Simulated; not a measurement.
DySF

```
S Dy F
1.0
     3.93474    0.00000    0.00000
     0.00000    3.93474    0.00000
     0.00000    0.00000    6.84619
S Dy F
2 2 2
Cartesian
  0.9837 0.9837 4.4452
  2.9511 2.9511 2.4010
  0.9837 0.9837 1.5692
  2.9511 2.9511 5.2770
  2.9511 0.9837 0.0000
  0.9837 2.9511 0.0000
```

Space group P4/nmm; built by placing these elements on a known structure type; computed pressure about −5 GPa in this cell; the SCF solution may not be the lowest one; no Hubbard U on the f states.

Method: DFT, PAW plane waves, PBE, spin-orbit.

The density is the valence pseudo-density of a PAW calculation; it isn't the true density close to the nuclei.

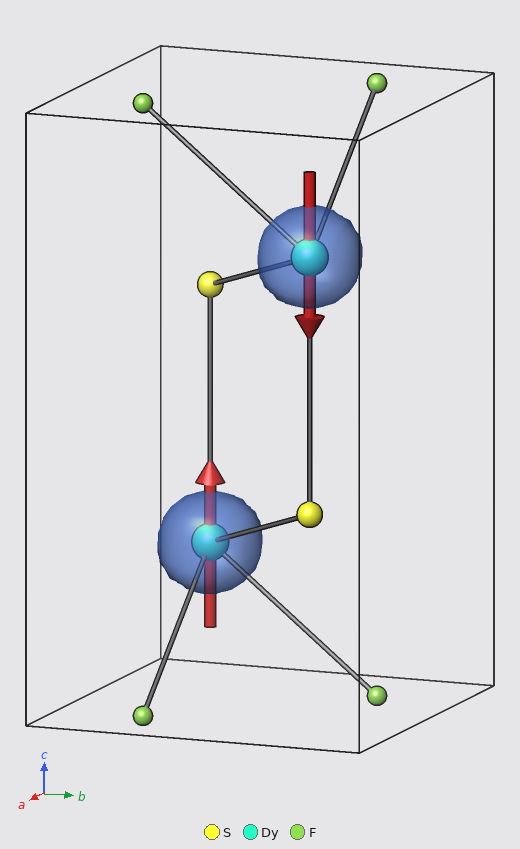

Figure 1. Isosurface of the size of the magnetisation density at 1.5 e/Å³ (blue), with the spin moments of the magnetic sites as arrows; seen slightly off an axis.

How are the spin moments arranged, and how large are they?

Answer. Spin moments: Dy 4.6 μB. They are collinear, and cancel (antiferromagnetic), along [0 0 1] of the cell.

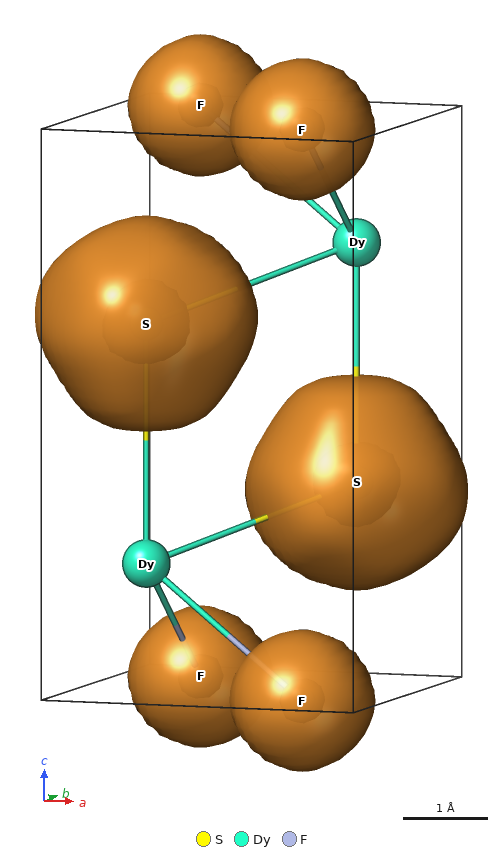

Figure 2. Isosurface of the electron localisation function at 0.65 (orange), seen slightly off an axis. Only the valence region is drawn (cores and ρ < 0.01 e/Å³ removed). Sticks mark near contacts.

Describe the localisation domains.

Answer. The surface consists of two regions wrapped around F (the valence shell of each) and two regions wrapped around S (the valence shell of each), counted in one cell of 6 atoms. Regions shared between cells count once. Profiles from the grid: Dy–F (2.52 Å): the ELF is about 0.05 at the midpoint; no shared electron pair shows on this line. Dy–S (2.88 Å): the ELF peaks at about 0.90 in the valence shell of S, 0.9 Å from its nucleus, and is about 0.30 at the midpoint.

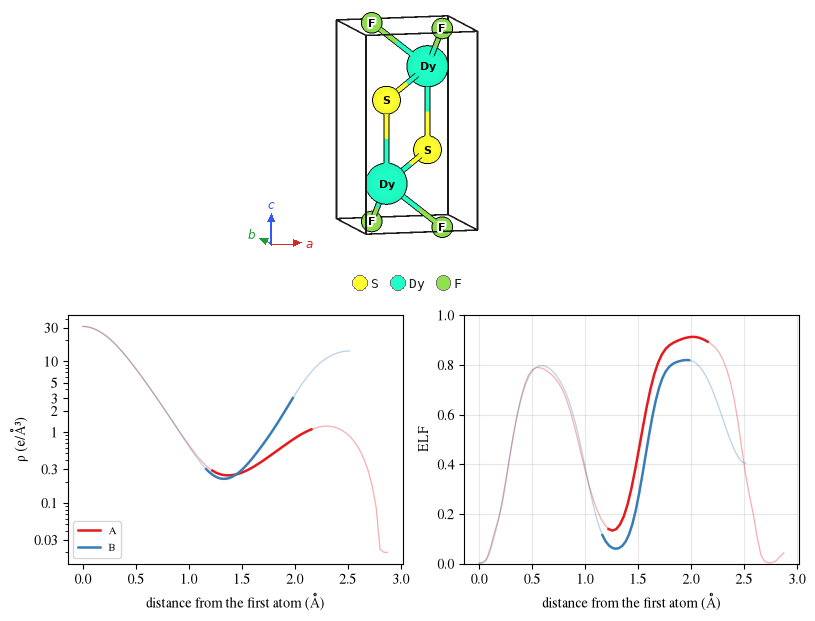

Figure 3. Valence charge density (pseudo) and ELF along straight lines between neighbouring atoms. Thin, pale parts lie inside the atomic spheres. The structure is drawn too.

Which curve belongs to which contact (Dy–F and Dy–S)? The first atom named is at distance zero.

Answer. Curve A: Dy–S (2.88 Å): the density is about 0.25 e/Å³ at the midpoint; the ELF peaks at about 0.90 in the valence shell of S, 0.9 Å from its nucleus, and is about 0.30 at the midpoint. Curve B: Dy–F (2.52 Å): the density is about 0.23 e/Å³ at the midpoint; the ELF is about 0.05 at the midpoint; no localised pair shows between them.

Which way does charge flow, and how much by Bader's partition?

Answer. Electrons move from Dy towards S and F. Bader charges: S −1.17, Dy +1.99 and F −0.82 e.

The run behind this (6 atoms in its input) needed 3.1 min of wall time on 2 threads of Arm Neoverse V1, with a peak memory of 1.1 GiB. The command was `dft run input.yaml --threads 2 --pin off --max-ram 5120MiB --backend cpu --events-out ev --progress --plain --runs-dir out`. The host was shared, so the time is rough. The program was a development build.
